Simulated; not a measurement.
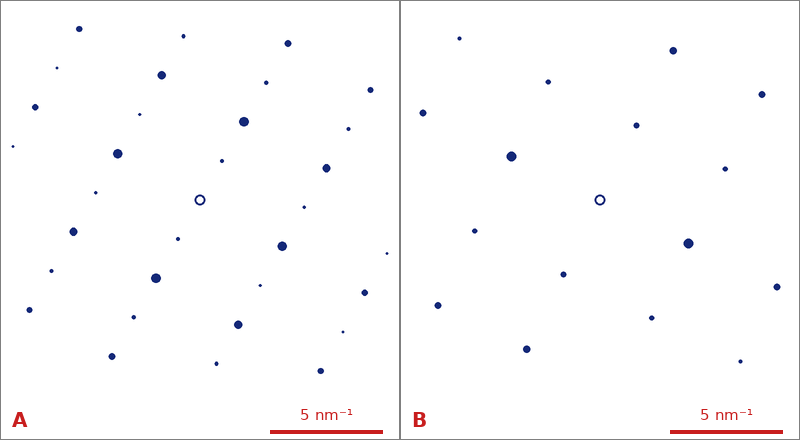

Kinematic electron diffraction patterns (120 kV, B = 0.5 Å², same scale, each along a low-index zone) of two structures of composition Pd, each relaxed at zero pressure with the program, DFT PBE, scalar-relativistic, plane waves, PAW.

The structures (standard cells):
1. Fmmm (No. 69), a = 2.760 Å, b = 4.699 Å, c = 9.903 Å, 8 atoms; generated start, possibly hypothetical
2. P6/mmm (No. 191), a = 4.506 Å, c = 2.674 Å (hexagonal axes), 3 atoms; generated start, possibly hypothetical

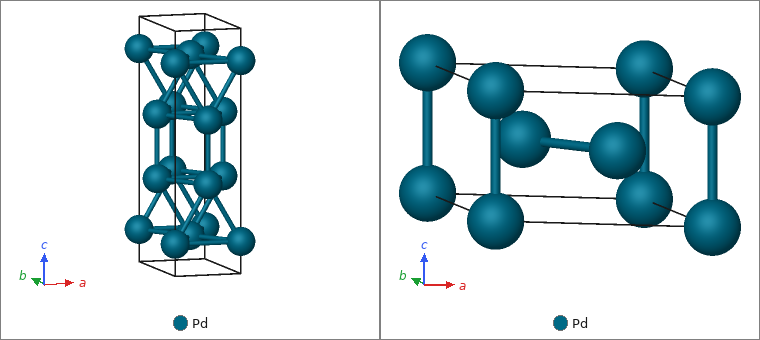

Drawings of the structures 1 to 2, from left to right (each may span several cells).

Question: Which pattern belongs to which structure, and along which zone?

Answer: A is structure 1 along [100]: rectangular net of 0 0 2 (weak) at d = 4.95 Å and 0 2 0 at d = 2.35 Å, 90.0° apart. B is structure 2 along [210] or an equivalent direction: rectangular net of 0 0 1 at d = 2.67 Å and 1 -2 0 at d = 2.25 Å, 90.0° apart.

Question: Which structure lies lowest at this level of theory, and by how much?

Answer: Structure 2 (P6/mmm, 15.67 Å³ an atom) is the lowest of these; structure 1 (Fmmm, 16.06 Å³ an atom) lies about 42 meV an atom higher. These are static energies at 0 K; other structures, not shown, may lie lower still.

Cost: of two timed runs behind this (PBE cell relaxation; inputs of 2 to 3 atoms), the shorter took 57 s of wall time and the longer 4.5 min, on one thread (processor not recorded). The program was a development build.
